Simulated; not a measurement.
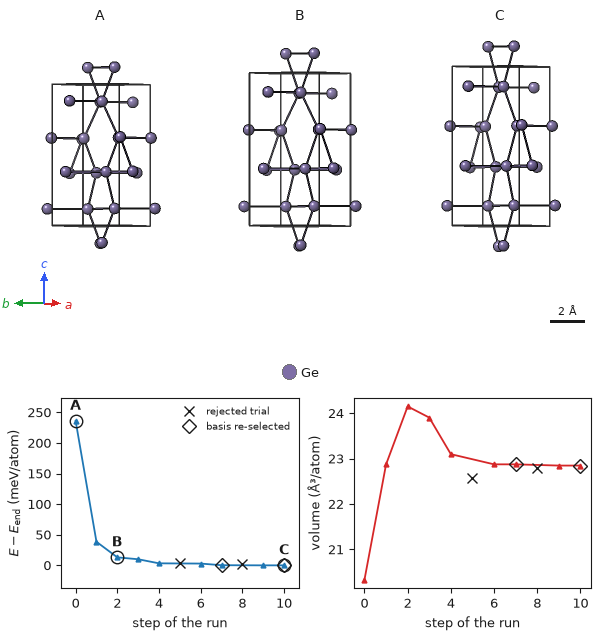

Frames of a relaxation of solid Ge (a generated structure, set up in Ccce) (coarse preliminary run), marked on the history of the run. The picture is a ball-and-stick view of the cell of the calculation, seen from a free direction.

Method: DFT PBE, scalar-relativistic, plane waves, PAW.

Input
```yaml
crystal:
  lattice:
    - [2.97386459, -3.19330991, 0.0]
    - [2.97386459, 3.19330991, 0.0]
    - [0.0, 0.0, 8.5639806]
  atoms:
    - { symbol: Ge, position: [0.25974399, 0.13154399, 0.62123699] }
    - { symbol: Ge, position: [0.36845601, 0.24025601, 0.12123699] }
    - { symbol: Ge, position: [0.74025601, 0.86845601, 0.62123699] }
    - { symbol: Ge, position: [0.75974399, 0.63154399, 0.87876301] }
    - { symbol: Ge, position: [0.63154399, 0.75974399, 0.12123699] }
    - { symbol: Ge, position: [0.24025601, 0.36845601, 0.87876301] }
    - { symbol: Ge, position: [0.86845601, 0.74025601, 0.37876301] }
    - { symbol: Ge, position: [0.13154399, 0.25974399, 0.37876301] }
basis:
  ecutwfc: 420
kpoints:
  mp_grid: { grid: [4, 4, 2] }
hamiltonian:
  xc: pbe
scf:
  occupations: { method: gaussian, width: 0.1 }
  lower_state_search: "off"
output:
  forces: true
  stress: true
  eigenvalues: true
relax:
  adjacent_minimum: "off"
  f_tol: 0.04
  max_steps: 70
  cell: { stress_tol: 0.4 }
```

Command:
```bash
dft run input.yaml --threads 1 --pin off --max-ram 2560MiB --backend cpu --events-out ev --progress --plain --runs-dir out
```

Q: What happens along the run?

A: Over 6 accepted moves (10 points after the start) the energy falls by 236 meV per atom. Largest force component: 2.2 eV/Å at the start, 0.011 eV/Å at the end. The pressure goes from 15.20 to 0.03 GPa. The line search rejected the trial steps at points 5, 8 of the run, counted from 0. The SCF was repeated twice at an unchanged geometry on a basis and grid sized afresh for the cell, which shifted the energy by 2.7 meV per atom at most. The largest moves relative to the cell, 0.12 Å, are those of 8 atoms (Ge1, Ge2, Ge3, Ge4 and others). Ge8 goes roughly along [3 1 −1]. Cell: a = b 4.364 → 4.358 Å (−0.1 %), c 8.564 → 9.642 Å (+12.6 %), γ 94.1° → 93.5°. Volume +12.4 %. Among the contacts that change: Ge1–Ge8 2.232 → 2.544 Å, Ge1–Ge3 2.467 → 2.598 Å, Ge1–Ge6 2.440 → 2.518 Å, Ge1–Ge3 (another image) 2.461 → 2.530 Å. Among the angles between lasting bonds that change: Ge6–Ge2–Ge8 135.9° → 146.3°, Ge5–Ge2–Ge5 124.6° → 116.4°, Ge5–Ge2–Ge6 110.7° → 105.5°. The space group stays Ccce (No. 68). Energy changes below include the shifts from bases selected anew. From step 0 to 2: Ge atoms move most (0.07 Å), volume +18.8 %, energy −223 meV per atom. From step 2 to 10: Ge atoms move most (0.13 Å), volume −5.4 %, energy −13.1 meV per atom.

```json
{"step": "0", "E − E(0), meV/atom": "0.00", "largest force component, eV/Å": "2.2355", "pressure, GPa": "15.20", "volume, Å³/atom": "20.332", "note": ""}
{"step": "1", "E − E(0), meV/atom": "-197.64", "largest force component, eV/Å": "0.6489", "pressure, GPa": "3.55", "volume, Å³/atom": "22.873", "note": ""}
{"step": "2", "E − E(0), meV/atom": "-223.11", "largest force component, eV/Å": "0.0633", "pressure, GPa": "-0.42", "volume, Å³/atom": "24.150", "note": ""}
{"step": "3", "E − E(0), meV/atom": "-226.20", "largest force component, eV/Å": "0.0638", "pressure, GPa": "-0.36", "volume, Å³/atom": "23.905", "note": ""}
{"step": "4", "E − E(0), meV/atom": "-232.88", "largest force component, eV/Å": "0.0176", "pressure, GPa": "-0.38", "volume, Å³/atom": "23.099", "note": ""}
{"step": "5", "E − E(0), meV/atom": "-231.63", "largest force component, eV/Å": "0.0749", "pressure, GPa": "-0.13", "volume, Å³/atom": "22.563", "note": "rejected"}
{"step": "6", "E − E(0), meV/atom": "-233.26", "largest force component, eV/Å": "0.0180", "pressure, GPa": "-0.02", "volume, Å³/atom": "22.875", "note": ""}
{"step": "7", "E − E(0), meV/atom": "-235.94", "largest force component, eV/Å": "0.0178", "pressure, GPa": "0.20", "volume, Å³/atom": "22.875", "note": "same geometry, new basis"}
{"step": "8", "E − E(0), meV/atom": "-234.35", "largest force component, eV/Å": "0.0850", "pressure, GPa": "-0.04", "volume, Å³/atom": "22.804", "note": "rejected"}
{"step": "9", "E − E(0), meV/atom": "-236.18", "largest force component, eV/Å": "0.0108", "pressure, GPa": "0.03", "volume, Å³/atom": "22.848", "note": ""}
{"step": "10", "E − E(0), meV/atom": "-236.17", "largest force component, eV/Å": "0.0108", "pressure, GPa": "0.03", "volume, Å³/atom": "22.848", "note": "same geometry, new basis"}
```

Time and hardware: the PBE cell relaxation behind this (8 atoms in its input) needed 1.9 min (wall time) on one thread of Arm Neoverse V1, with a peak memory of 0.47 GiB. The host was shared, and the program was a development build.
